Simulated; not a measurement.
System: antifluorite-type Li2S, space group Fm-3m (No. 225), 3 atoms in the primitive cell, relaxed with r2SCAN; unstrained, cubic a = 5.691 Å. All lengths are scaled by the strain listed; symmetry fixes the atoms. Points keep the names and reduced coordinates of the unstrained primitive cell. Method: PBE, built-in PAW set, no spin polarisation, no spin-orbit coupling, 8×8×8 k mesh, 420 eV cutoff.

At 0 % the lowest conduction levels at the points plotted lie 3.39 eV (X), 4.29 eV (Γ), 4.59 eV (U) and 5.48 eV (W) above the valence top at Γ.

> How does each level move from −5 % to +4.86 %?

X rises by 0.20 eV, Γ falls by 1.53 eV, U falls by 0.14 eV and W falls by 0.38 eV. Straight lines through the points have slopes of +20 at X, −154 at Γ, −16 at U and −39 at W (meV for each 1 % of strain). The points bend away from straight lines by up to 0.04 eV, so these are means over the range. The lowest is the one at X, over the whole range, so among these points the gap stays indirect.

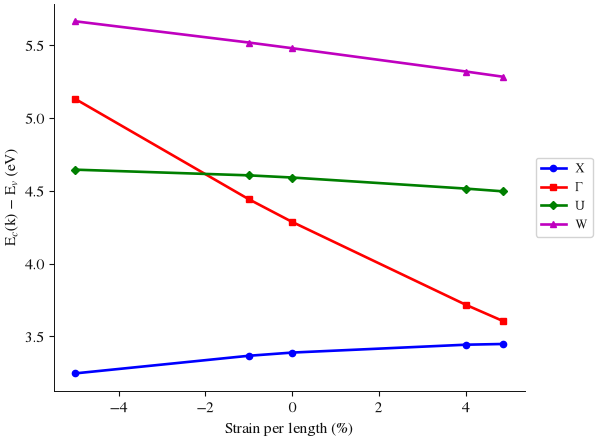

Lowest conduction level at each named k point, counted from the valence-band top at Γ. The names follow the standardised cell of this lattice; in reduced coordinates of the cell that was run, X is (0.5, 0, 0.5), U is (0.625, 0.25, 0.625) and W is (0.5, 0.25, 0.75).

| strain | X (eV) | Γ (eV) | U (eV) | W (eV) |
| --- | --- | --- | --- | --- |
| −5 % | 3.25 | 5.13 | 4.64 | 5.66 |
| −1 % | 3.37 | 4.44 | 4.61 | 5.52 |
| 0 % | 3.39 | 4.29 | 4.59 | 5.48 |
| +4 % | 3.44 | 3.72 | 4.51 | 5.32 |
| +4.86 % | 3.45 | 3.60 | 4.50 | 5.28 |

LDA, GGA and most meta-GGA functionals understate gaps. The cell was built by a generator and needn't be a form met in nature.

Cost: 5 timed runs behind this (PBE single point; inputs of 3 atoms) took 0.42 to 0.83 s of wall time each (median 0.47 s), on 2 to 4 threads of Arm Neoverse V1 or Arm Neoverse V2 (where recorded). Launch command of the longest: `dft run input.yaml --threads 2 --pin off --max-ram 2211MiB --backend cpu --events-out ev --progress --plain --runs-dir out`. Some hosts were shared, so the times are rough. The program was a development build.
